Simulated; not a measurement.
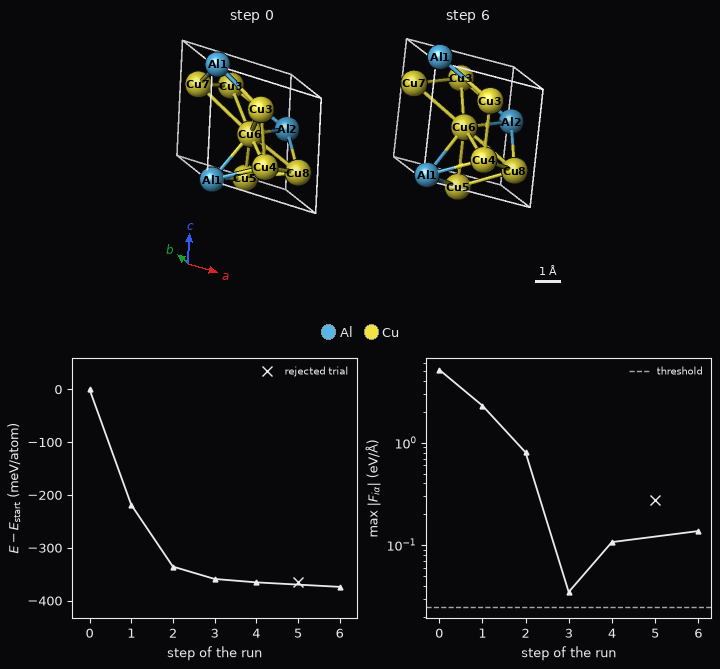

First and last geometry of a relaxation of crystalline AlCu₃ (a generated structure, set up in P1) (coarse preliminary run), with the history of the run. A ball-and-stick model of the cell of the calculation, reduced to other axes, seen slightly off an axis. Lengths and directions refer to the drawn axes.

Level of theory: DFT PBE, scalar-relativistic, plane waves, PAW.

Input file:
```yaml
crystal:
  lattice:
    - [4.0743557594, -2.2849916675, -0.8332374]
    - [0.0319925428, 4.6316973431, -0.8505374254]
    - [0.0158685009, -0.0034409148, 5.0843314783]
  atoms:
    - { symbol: Al, position: [-0.0445079271, -0.0596389525, -0.0064659644] }
    - { symbol: Al, position: [0.0167332866, 0.0185076159, 0.477928665] }
    - { symbol: Cu, position: [-0.0068126202, 0.5392841328, 0.2582083168] }
    - { symbol: Cu, position: [-0.0424425962, 0.4674396515, 0.7445771283] }
    - { symbol: Cu, position: [0.4899790831, 0.5104925266, 0.9467048131] }
    - { symbol: Cu, position: [0.5513416521, 0.5002954896, 0.5517172372] }
    - { symbol: Cu, position: [0.496618094, 0.977028666, 0.2723320622] }
    - { symbol: Cu, position: [0.5390910276, 0.0465908701, 0.7549977418] }
basis:
  ecutwfc: 420
kpoints:
  mp_grid: { grid: [6, 6, 4] }
hamiltonian:
  xc: pbe
scf:
  occupations: { method: gaussian, width: 0.2 }
  lower_state_search: "off"
output:
  forces: true
  stress: true
  eigenvalues: true
relax:
  adjacent_minimum: "off"
  f_tol: 0.025
  max_steps: 60
  cell: { stress_tol: 0.25 }
```

Command:
```bash
dft run input.yaml --threads 1 --pin off --max-ram 3072MiB --backend cpu --events-out ev --progress --plain --runs-dir out
```

### What do the curves and the structures tell?

The run was cut off at its time limit before the relaxation converged, so the last structure is only a point on the way. The largest move relative to the cell is that of Cu5, 0.52 Å roughly along −c. By element the largest moves are Cu 0.52 Å, Al 0.32 Å. The drawn cell changes as follows: a 4.709 → 4.586 Å (−2.6 %), b 4.745 → 4.829 Å (+1.8 %), c 5.084 → 5.231 Å (+2.9 %), α 99.9° → 101.5°, β 100.4° → 94.5°, γ 115.9° → 115.5°; the volume changes by +4.4 %. Near-neighbour distances that change, for instance: Cu4–Cu5 2.669 → 3.387 Å, Cu3–Cu6 2.739 → 3.348 Å, Cu5–Cu6 2.073 → 2.643 Å, Cu5–Cu7 3.258 → 2.710 Å. The space group stays P1 (No. 1). Over 5 accepted moves (6 points after the start) the energy falls by 374 meV per atom. Largest force component: 5.2 eV/Å at the start, 0.14 eV/Å at the end. The pressure goes from 21.87 to 0.56 GPa. The line search rejected the trial step at point 5 of the run, counted from 0. Cost: 9.7 min on 1 thread of Arm Neoverse V1, with other jobs on the host, peak memory 0.61 GiB.
